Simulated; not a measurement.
Band-structure calculation, with input and output: Na

System: Na (1 atom in the cell).
Method: DFT, PBEsol, PAW with the program's default frozen-core files, scalar-relativistic, no spin polarisation.

Its volume is 0.43 times that of the source entry. It belongs to a series of runs on one base structure; here: volume scaled by 0.43, PAW files.

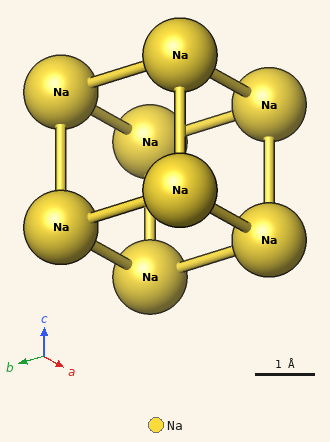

Fig. 1: The input geometry (ball-and-stick view of the cell of the calculation, seen at an oblique angle). An atom can appear more than once, as a periodic image.

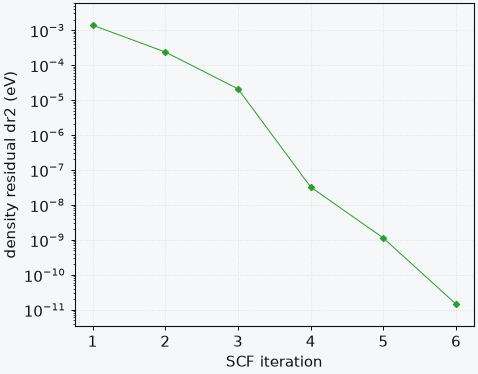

Fig. 2: Convergence of the self-consistent field: density residual dr2 against the SCF iteration. The residual falls at every step.

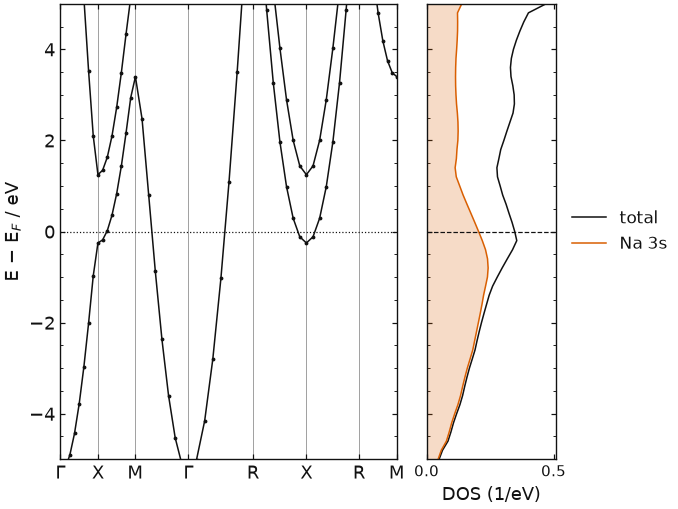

Fig. 3: Band structure along Γ–X–M–Γ–R–X–R–M and density of states (projected on Löwdin-orthogonalised atomic shells), with energies from the Fermi level. Bands cross the Fermi level: a metal at this level of theory.

The input and output of the run follow.

Input:
```yaml
crystal:
  lattice:
    - [2.5627924647, 0.0, 0.0]
    - [0.0, 2.5627924647, 0.0]
    - [0.0, 0.0, 2.5627924647]
  atoms:
    - { symbol: Na, position: [0.0, 0.0, 0.0] }
kpoints:
  mp_grid: { grid: [12, 12, 12] }
  band_path:
    path:
      - [0.0, 0.0, 0.0]
      - [0.0, 0.5, 0.0]
      - [0.5, 0.5, 0.0]
      - [0.0, 0.0, 0.0]
      - [0.5, 0.5, 0.5]
      - [0.0, 0.5, 0.0]
      - [0.5, 0.5, 0.5]
      - [0.5, 0.5, 0.0]
    npoints: 8
scf:
  occupations: { method: fermi_dirac, width: 0.08 }
hamiltonian:
  xc: pbesol
  pseudopotentials: { kind: paw }
output:
  forces: true
  stress: true
  eigenvalues: true
  populations: true
  dos: { projected: true, de: 0.2, e_range: [-14, 8] }
```

Run as:
```bash
dft run input.yaml --threads 1 --pin off --max-ram 2048MiB --backend cpu --events-out ev --progress --plain --runs-dir out
```

Log:
```
Engine: dft, aarch64-unknown-linux-gnu
Pseudopotentials: kind: paw
Pseudopotential: Na, paw, valence charge 9, recommended cutoff 420 eV (normal), Na.paw
Functional definition: PBEsol
  exchange = pbesol_x
  correlation = pbesol_c
Crystal: 1 atoms, lattice volume = 16.832 Å³
Basis set: ecut = 420 eV, 341 PW (Γ), exchange–correlation on 36×36×36 points (8 copies of the dense FFT grid, shifted against one another)
Bands: 9, of which v1, the nominal top of the filled ones, is band 5 counted from 1 (4 counted from 0)
Symmetry: 48 space group operations
Space group: Pm-3m (ITA 221), of the structure as read, at distance tolerance 2.6e-5 Å
k-points: 84 of 1728
Non-local potential: Na, projectors of the file, l = 0: 3, l = 1: 2, l = 2: 1
PAW form: soft (Blöchl's): semilocal exchange-correlation on the pseudo side does not see the compensation charge
PAW frozen core: Na, regenerated for the run's functional, and the local potential with it (the file was generated under x = pbe(κ = 0.804, μ = 0.2195149727645171), c = pbe(β = 0.06672455060314922))
PAW one-centre angular grid: Na, 110 points (default); XC on 64 Gauss nodes
Initial density: superposition of atomic densities (neutral atoms: chi_scale 0, normalization atom), corrected by the library's trained network
Initial wavefunctions: pseudopotential atomic-orbital guess
Functional: x = pbesol(κ = 0.804, μ = 0.12345679012345678), c = pbesol(β = 0.046)
SCF iter   1: F=—  HF=-1474.872920 eV  |F-HF|=—  |Δ(HF+E_count)|=         —  Δρ=4.35e-3  dr2=1.38e-3  ethr=1.77e-3  ⟨swp⟩=5.0  Hψ=5008  notcnv=0
preconditioner: auto → none  [metal: Δε(μ)=0.070 eV  Ē_g=12.514 eV  σ=0.080 eV  W_gap=0.21  n_scr=6 (ndim 8)  ℏωp=9.1 eV  f_vac=0.000  D(μ)=0.46/eV (n_scr^D=0)  sad-step TF]
SCF iter   2: F=—  HF=-1474.871932 eV  |F-HF|=—  |Δ(HF+E_count)|=   9.87e-4  Δρ=1.54e-3  dr2=2.36e-4  ethr=1.53e-5  ⟨swp⟩=2.2  Hψ=1804  notcnv=0
SCF iter   3: F=—  HF=-1474.871965 eV  |F-HF|=—  |Δ(HF+E_count)|=   3.23e-5  Δρ=4.10e-4  dr2=2.08e-5  ethr=2.63e-6  ⟨swp⟩=2.8  Hψ=1171  notcnv=0
SCF iter   4: F=—  HF=-1474.871941 eV  |F-HF|=—  |Δ(HF+E_count)|=   2.32e-5  Δρ=1.88e-5  dr2=3.23e-8  ethr=2.31e-7  ⟨swp⟩=1.5  Hψ=785  notcnv=0
iter 5 did not close the SCF: its close was put off for the readings that it lacked (scf_convergence_deferred on its scf_iter line)
SCF iter   5: F=-1474.871941 eV  HF=-1474.871941 eV  |F-HF|=2.09e-9  |Δ(HF+E_count)|=   1.40e-8  Δρ=4.24e-6  dr2=1.12e-9  ethr=3.59e-10  ⟨swp⟩=2.0  Hψ=1119  notcnv=0
SCF iter   6: F=-1474.871941 eV  HF=-1474.871941 eV  |F-HF|=2.66e-11  |Δ(HF+E_count)|=   1.09e-9  Δρ=4.89e-7  dr2=1.44e-11  ethr=1.24e-11  ⟨swp⟩=2.1  Hψ=2469  notcnv=0
SCF 1 converged in 6 iterations: F = -1474.871941 eV  dr2 = 1.44e-11
  greatest PAW one-centre occupation: 0.999 electrons in one spin orbital (limit 2), on the Na atom at site 0 (counted from 0), in its partial waves of l = 0
NSCF: frozen V_eff on 57 k-points
SCF converged after 6 iterations
Free energy (F): -1474.871941 eV
Harris-Foulkes:  -1474.871941 eV  (|F-HF|=2.66e-11)
Internal energy: -1474.862801 eV  (E = F + TS)
E sigma→0 (E₀):  -1474.867371 eV
Entropy (-TS):   -0.009140 eV (-9.140 meV/atom)
Fermi energy:    6.970764 eV
--- Per-component energies (eV) ---
  E_band       = -198.015916
  E_kinetic    = 122.830520
  E_local      = -1204.572626  (includes V_loc(G=0)·N_el)
  E_nonlocal   = 116.954570
  E_hartree    = 428.023160
  E_xc         = -39.185455
  E_vxc        = -50.747043  (∫ρ·V_xc dr)
  E_paw        = -253.315996  (= ΣΔE_a)
  E_vpaw       = -38.527482  (= ΣTr[D̂ρ^β])
  E_aug_tail   = -0.000030  (compensation charges beyond the density's cutoff)
  E_ewald      = -645.651638
  E_core_change = 0.054694  (= ΣΔE_core)
  E_smearing   = -0.009140  (= −TS)
  E_closure    = -0.000000  (closes the sum)
  Σ components = -1474.871941   (vs F -1474.871941, Δ=0.00e0)
--- Forces (eV/Å), atoms counted from 1 ---
  atom   1  Na     0.00000000    -0.00000000    -0.00000000
  max |Σ_I F_I| component: 1.03e-32 eV/Å
--- Stress (GPa, compression-positive) ---
       25.245876       0.000000       0.000000
       -0.000000      25.245876       0.000000
        0.000000       0.000000      25.245876
  P = ⅓ Tr σ = 25.2459 GPa (252.459 kbar)
--- Band table (eV; the first three rows and the last of 84) ---
  k-point 0: bands = ["-46.3905", "-18.1907", "-18.1907", "-18.1907", "1.6741", "19.2967", "19.2967", "23.9331", "23.9331"]
  k-point 1: bands = ["-46.3858", "-18.2315", "-18.1872", "-18.1872", "1.8472", "18.2320", "19.4456", "24.0116", "24.0116"]
  k-point 2: bands = ["-46.3730", "-18.3419", "-18.1777", "-18.1777", "2.3587", "16.1074", "19.8890", "24.2421", "24.2421"]
  k-point 83: bands = ["-46.1922", "-18.5731", "-18.5731", "-18.5731", "15.0888", "15.0888", "15.0888", "17.2210", "18.7599"]
--- Löwdin populations: 1 site ---
  site symbol       q [e]
     0     Na      8.9109
  spilling = 0.009905 (of n_electrons = 9.000000)
```

File dos.tsv:
```
# E-E_F[eV]	g_bin_mean(E)[states/eV]	N(E)
# format = dft-dos/2
# fermi_ev = 6.970764
# fermi_mp_grid = 12 12 12
# fermi_mp_shift = 0 0 0
# tetrahedron_fermi_ev = 6.970259
# g_bin_mean(E): the states in a bin one row spacing wide, centred on E, divided by that spacing. States that the method places at a single energy (under output.dos.method: tetrahedron, those of a tetrahedron whose four corners have one energy) are counted whole in the row whose bin holds that energy (on the edge of two bins, in the lower row). The sum of g_bin_mean over a run of rows, times the row spacing, is the number of states from half a spacing under the first of them to half a spacing over the last (a plain sum, not the trapezoid rule).
-14.000000	0.000000e0	8.000000e0
-13.800000	0.000000e0	8.000000e0
-13.600000	0.000000e0	8.000000e0
-13.400000	0.000000e0	8.000000e0
-13.200000	0.000000e0	8.000000e0
-13.000000	0.000000e0	8.000000e0
-12.800000	0.000000e0	8.000000e0
-12.600000	0.000000e0	8.000000e0
-12.400000	0.000000e0	8.000000e0
-12.200000	0.000000e0	8.000000e0
-12.000000	0.000000e0	8.000000e0
-11.800000	0.000000e0	8.000000e0
-11.600000	0.000000e0	8.000000e0
-11.400000	0.000000e0	8.000000e0
-11.200000	0.000000e0	8.000000e0
-11.000000	0.000000e0	8.000000e0
-10.800000	0.000000e0	8.000000e0
-10.600000	0.000000e0	8.000000e0
-10.400000	0.000000e0	8.000000e0
-10.200000	0.000000e0	8.000000e0
-10.000000	0.000000e0	8.000000e0
-9.800000	0.000000e0	8.000000e0
-9.600000	0.000000e0	8.000000e0
-9.400000	0.000000e0	8.000000e0
-9.200000	0.000000e0	8.000000e0
-9.000000	0.000000e0	8.000000e0
-8.800000	0.000000e0	8.000000e0
-8.600000	0.000000e0	8.000000e0
-8.400000	0.000000e0	8.000000e0
-8.200000	0.000000e0	8.000000e0
-8.000000	0.000000e0	8.000000e0
-7.800000	0.000000e0	8.000000e0
-7.600000	0.000000e0	8.000000e0
-7.400000	0.000000e0	8.000000e0
-7.200000	0.000000e0	8.000000e0
-7.000000	0.000000e0	8.000000e0
-6.800000	0.000000e0	8.000000e0
-6.600000	0.000000e0	8.000000e0
-6.400000	0.000000e0	8.000000e0
-6.200000	0.000000e0	8.000000e0
-6.000000	0.000000e0	8.000000e0
-5.800000	0.000000e0	8.000000e0
-5.600000	0.000000e0	8.000000e0
-5.400000	0.000000e0	8.000000e0
-5.200000	1.135603e-2	8.000270e0
-5.000000	4.932109e-2	8.006717e0
-4.800000	6.286564e-2	8.017956e0
-4.600000	8.438951e-2	8.032619e0
-4.400000	9.587148e-2	8.051031e0
-4.200000	1.059568e-1	8.071044e0
-4.000000	1.182231e-1	8.093473e0
-3.800000	1.313596e-1	8.118372e0
-3.600000	1.418649e-1	8.145886e0
-3.400000	1.500566e-1	8.175017e0
-3.200000	1.589350e-1	8.205933e0
-3.000000	1.685973e-1	8.238627e0
-2.800000	1.797420e-1	8.273449e0
-2.600000	1.907004e-1	8.310541e0
-2.400000	1.985622e-1	8.349511e0
-2.200000	2.070422e-1	8.390039e0
-2.000000	2.161640e-1	8.432351e0
-1.800000	2.259514e-1	8.476545e0
-1.600000	2.360878e-1	8.522746e0
-1.400000	2.463391e-1	8.570985e0
-1.200000	2.599013e-1	8.621413e0
-1.000000	2.783191e-1	8.675232e0
-0.800000	2.975273e-1	8.732771e0
-0.600000	3.177461e-1	8.794296e0
-0.400000	3.383634e-1	8.859886e0
-0.200000	3.550854e-1	8.929662e0
0.000000	3.470258e-1	9.000175e0
0.200000	3.365454e-1	9.068660e0
0.400000	3.244621e-1	9.134691e0
0.600000	3.129336e-1	9.198479e0
0.800000	2.996156e-1	9.259760e0
1.000000	2.896474e-1	9.318586e0
1.200000	2.791479e-1	9.375496e0
1.400000	2.768786e-1	9.430615e0
1.600000	2.846570e-1	9.486855e0
1.800000	2.920017e-1	9.544380e0
2.000000	3.043263e-1	9.603970e0
2.200000	3.159671e-1	9.666019e0
2.400000	3.281331e-1	9.730404e0
2.600000	3.403004e-1	9.797312e0
2.800000	3.457171e-1	9.866126e0
3.000000	3.447721e-1	9.935295e0
3.200000	3.395627e-1	1.000382e1
3.400000	3.323138e-1	1.007101e1
3.600000	3.301608e-1	1.013703e1
3.800000	3.337396e-1	1.020333e1
4.000000	3.420146e-1	1.027079e1
4.200000	3.535996e-1	1.034029e1
4.400000	3.673142e-1	1.041234e1
4.600000	3.826194e-1	1.048730e1
4.800000	4.009702e-1	1.056540e1
5.000000	4.707686e-1	1.065144e1
5.200000	5.128191e-1	1.075085e1
5.400000	5.337983e-1	1.085605e1
5.600000	5.334150e-1	1.096330e1
5.800000	5.158439e-1	1.106793e1
6.000000	5.289204e-1	1.117239e1
6.200000	5.301262e-1	1.127814e1
6.400000	5.349978e-1	1.138470e1
6.600000	5.244589e-1	1.149197e1
6.800000	4.993198e-1	1.159345e1
7.000000	4.824226e-1	1.169169e1
7.200000	4.661372e-1	1.178658e1
7.400000	4.856985e-1	1.187995e1
7.600000	4.794120e-1	1.197841e1
7.800000	4.796447e-1	1.207318e1
8.000000	5.017329e-1	1.216979e1
```

File populations.tsv:
```
# site	symbol	l	j	q
# orbitals = lowdin
# n_electrons = 9.000000
# spilling = 0.009905
0	Na	0_2S	-	1.971484
0	Na	0_3S	-	0.942719
0	Na	1_2P	-	5.996652
```

Results in brief:

```csv
quantity,value
outcome,converged
space group (tolerance 0.01 Å),Pm-3m (221)
electrons treated,9
free energy,−1474.8719 eV
Fermi energy,6.971 eV
pressure,25.25 GPa
electronic character,metal
largest force (length of the vector),under 0.001 eV/Å
hardware,"1 thread of Arm Neoverse V2, 24 GiB of memory available, shared host"
wall time,1.1 s
peak memory,0.25 GiB
```

The cell is under a pressure of 25 GPa at this level, so it is not at its volume of zero pressure.
